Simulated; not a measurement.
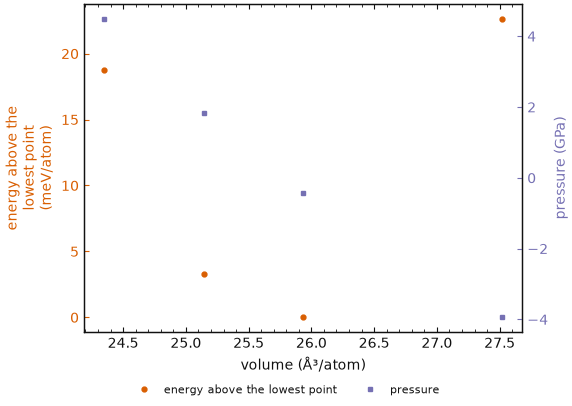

Plotted: energy above the lowest point and pressure against volume for InP, space group F-43m (No. 216) (one of a set of cubic test structures, which need not be the stable phase).

Computed with a development build: equation of state of a cubic crystal from periodic Kohn-Sham density functional theory without spin, third-order Birch-Murnaghan fit to the free energies; pressure corrected for the finite basis. Level: HSE06.

structure type zinc blende; atoms in cell 2; space group number 216; lattice centring face-centred primitive; k mesh 4×4×4; occupation method Fermi–Dirac; occupation width 0.05 eV; wave cutoff 700 eV; datasets hard PAW; density tolerance 1e-10 eV; bands 17; density cutoff ratio 4; search for lower states default; exchange singularity regularized.

The point at volume 26.73 Å³/atom is left out of the plot. What does the calculation give there?

| volume (Å³/atom) | energy above the lowest point (meV/atom) | pressure (GPa) |
| --- | --- | --- |
| 26.73 | 7.0 | −2.336 |

Keep in mind: modest k-mesh, values are not fully converged in k; pseudopotentials made with PBE, not this functional.
